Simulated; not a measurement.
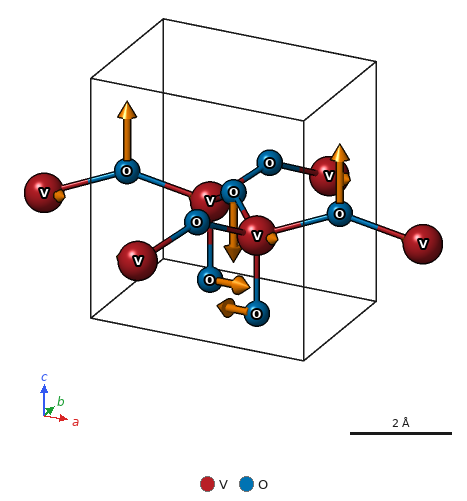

One vibrational mode of solid V₂O₅ (a generated structure) at the zone centre. The orange arrows are the displacements of the atoms (eigenvector over the root of the mass), of arbitrary overall length and sign. The picture is a ball-and-stick view of the cell of the calculation, seen slightly off an axis.

Method: DFT PBE, scalar-relativistic, plane waves, PAW.

The input:
```yaml
crystal:
  lattice:
    - [5.8987778377, 0.0, 0.0]
    - [-2.9493889188, 5.1084914587, 0.0]
    - [0.0, 0.0, 4.8775207917]
  atoms:
    - { symbol: V, position: [0.3333333333, 0.6666666667, 0.3804301992] }
    - { symbol: V, position: [0.6666666667, 0.3333333333, 0.3804301992] }
    - { symbol: O, position: [0.3333333333, 0.6666666667, 0.0550377689] }
    - { symbol: O, position: [0.0, 0.5, 0.4893594447] }
    - { symbol: O, position: [0.5, 0.5, 0.4893594447] }
    - { symbol: O, position: [0.5, 0.0, 0.4893594447] }
    - { symbol: O, position: [0.6666666667, 0.3333333333, 0.0550377689] }
basis:
  ecutwfc: 420
kpoints:
  mp_grid: { grid: [6, 6, 6] }
hamiltonian:
  xc: pbe
scf:
  occupations: { method: fixed }
output:
  eigenvalues: true
phonons:
  method: dfpt
  dielectric: true
  rigid_motions: translations
  eigenvectors: true
  qmesh: [1, 1, 2]
  temperatures: { t_max: 1000, t_step: 100 }
  qpath:
    path:
      - [[0.0, 0.0, 0.0], [0.5, 0.0, 0.0], [0.33333333, 0.33333333, 0.0], [0.0, 0.0, 0.0], [0.0, 0.0, 0.5], [0.5, 0.0, 0.5], [0.33333333, 0.33333333, 0.5], [0.0, 0.0, 0.5]]
      - [[0.5, 0.0, 0.5], [0.5, 0.0, 0.0]]
      - [[0.33333333, 0.33333333, 0.5], [0.33333333, 0.33333333, 0.0]]
    npoints: 8
```

Launched with:
```bash
dft run input.yaml --threads 1 --pin off --max-ram 2560MiB --backend cpu --events-out ev --progress --plain --runs-dir out
```

Frequencies are those without the non-analytic (LO–TO) term.

### Give the symmetry, activity and frequency of this mode.

This is the E₂ mode (doubly degenerate; one member of the set is drawn) at 354 cm⁻¹, optical level 6 of 12, counted from below, Raman-active by symmetry. Atoms of one kind move against one another, with no net shift of any sublattice; it mainly bends the O–V bonds; the kinetic energy is shared as O 90 %, V 10 %.

Timing: the PBE phonon run behind this needed 26 min of wall time on one thread of Arm Neoverse V2, with a peak memory of 2 GiB. The host was shared, so the time is rough. The program was a development build.
